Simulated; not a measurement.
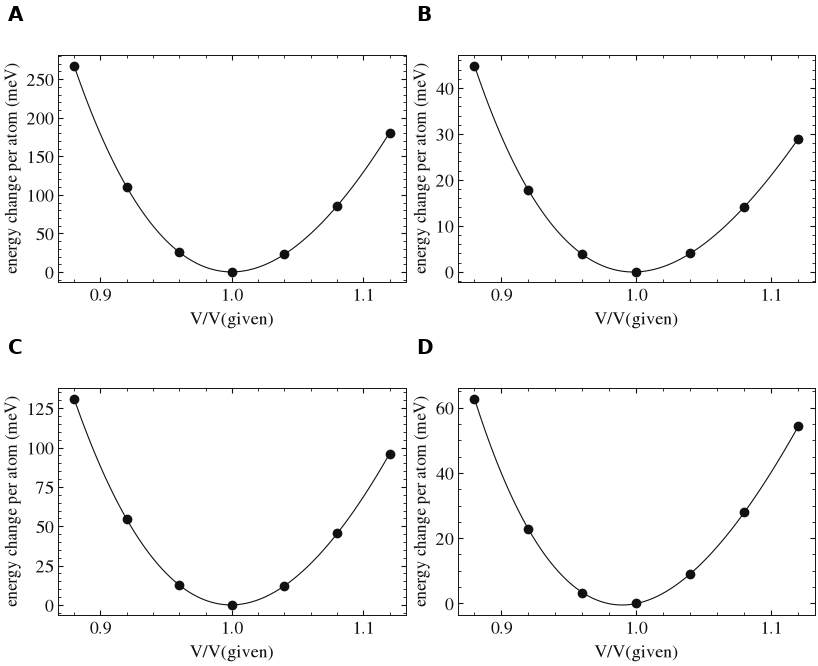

Each panel shows the energy change per atom against V/V(given) for one of these solids: Ge, Im-3m (No. 229), 18.8 Å³/atom; Hf, P6_3/mmc (No. 194), 22.5 Å³/atom; W, P6_3/mmc (No. 194), 16.3 Å³/atom; Zn, Fd-3m (No. 227), 23.0 Å³/atom.

Computed with an electronic-structure code: plane-wave DFT, scalar-relativistic PAW made under PBE with cores redone for the functional, no dispersion; the given relaxed cell is scaled uniformly, energy at zero smearing counts from the unscaled cell, pressure at the given Fermi-Dirac smearing is positive in compression. Level: r2SCAN, no spin polarisation.

Match the panels to the solids.

Answer. A is W (energy change per atom from 0 meV to 268 meV, V0 16.27 Å³/atom, B0 297 GPa); B is Zn (energy change per atom from 0.00 meV to 44.89 meV, V0 22.94 Å³/atom, B0 34.5 GPa); C is Hf (energy change per atom from 0 meV to 131 meV, V0 22.51 Å³/atom, B0 110 GPa); D is Ge (energy change per atom from 0.00 meV to 62.80 meV, V0 18.56 Å³/atom, B0 70.1 GPa).

Run times: 28 timed runs behind this (r2SCAN equation of state) took 4.4 to 71 s of wall time each (median 16 s), on one thread of Intel Xeon Platinum 8259CL (Skylake/Cascade Lake). The hosts were shared, so the times are rough. The program was a development build.
